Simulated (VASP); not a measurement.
```
CELL_PARAMETERS angstrom
5.84581 0.00000 0.00000
0.00000 0.00000 -5.84581
0.00000 5.84581 0.00000
ATOMIC_POSITIONS crystal
K 0.50000 0.50000 0.00000
K 0.00000 0.50000 0.50000
K 0.00000 0.00000 0.00000
K 0.50000 0.00000 0.50000
F 0.25000 0.75000 0.25000
F 0.75000 0.75000 0.75000
F 0.75000 0.25000 0.25000
F 0.25000 0.25000 0.75000
```

Space group F-43m; a generated structure, not necessarily the stable one.

The calculation used VASP, Kohn-Sham DFT of a periodic cell, PBE, VASP PAW PBE potentials, recommended.

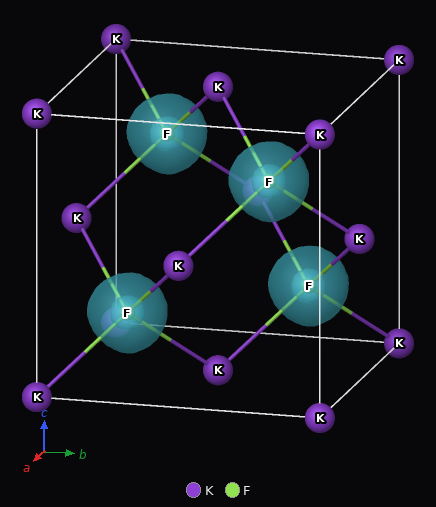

KF. Isosurface of the ELF at 0.75 (cyan), seen slightly off an axis. Core shells and regions of very low density are left out. Sticks mark near contacts.

### What do the ELF domains correspond to?

At this value the surface marks out four regions wrapped around F (the valence shell of each), counted in one cell of 8 atoms. Any copies at cell faces, edges or corners count once.

Values along some short contacts:
K–F (2.53 Å): the ELF is about 0.05 at the midpoint: a largely ionic contact.

Run time: the PBE single point behind this (2 atoms in its input) took 8 s of wall time on one MPI rank of Intel Xeon 6975P-C (Granite Rapids). The command was `mpirun -np 1 vasp_std > vasp.out`. The host was shared with other jobs.
